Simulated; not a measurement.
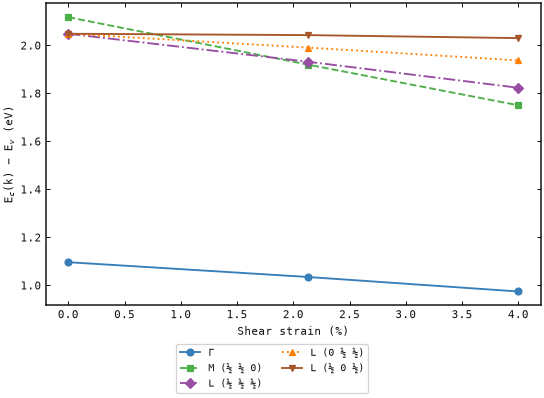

Lowest conduction level at each named k point, counted from the valence-band top at Γ.

System: wurtzite InP, space group P6_3mc (No. 186), 4 atoms in the cell, relaxed with r2SCAN; unstrained, a = 4.170 Å, c = 6.845 Å (hexagonal axes). The cell is sheared in the xy plane (engineering strain), and the atoms are relaxed again with r2SCAN. Points keep the names of the unstrained cell; those that the strain makes unlike carry their reduced coordinates. Computed with an electronic-structure code: r2SCAN, built-in PAW set, no spin polarisation, no spin-orbit coupling, 12×12×4 k mesh, 500 eV cutoff, fixed occupations.

### How does the strain split the L points of the conduction band?

Unstrained, the L points are equivalent. At +4 % the lowest conduction level is 1.82 eV at L (½ ½ ½), 1.94 eV at L (0 ½ ½) and 2.03 eV at L (½ 0 ½) above the valence top, a splitting of 0.21 eV, or 52 meV for each 1 % of strain on average.

### Which of these conduction levels is lowest, and does that change?

The lowest is the one at Γ, over the whole range, so among these points the gap stays direct.

The values:
| strain | Γ (eV) | M (½ ½ 0) (eV) | L (½ ½ ½) (eV) | L (0 ½ ½) (eV) | L (½ 0 ½) (eV) |
| --- | --- | --- | --- | --- | --- |
| 0 % | 1.10 | 2.12 | 2.05 | 2.05 | 2.05 |
| +2.13 % | 1.03 | 1.92 | 1.93 | 1.99 | 2.04 |
| +4 % | 0.97 | 1.75 | 1.82 | 1.94 | 2.03 |

The strain splits the twofold valence top at Γ, and levels count from its highest part. Spin-orbit coupling is left out, which matters for In. The PAW data sets were made with another functional. LDA, GGA and most meta-GGA functionals understate gaps. The usual form of InP is zincblende.

Time and hardware: 3 timed runs behind this (r2SCAN single point; inputs of 4 atoms) needed 7.6 to 38 s of wall time each, on 4 threads of Arm Neoverse V2 (where recorded). Some hosts were shared with other jobs. The program was a development build.
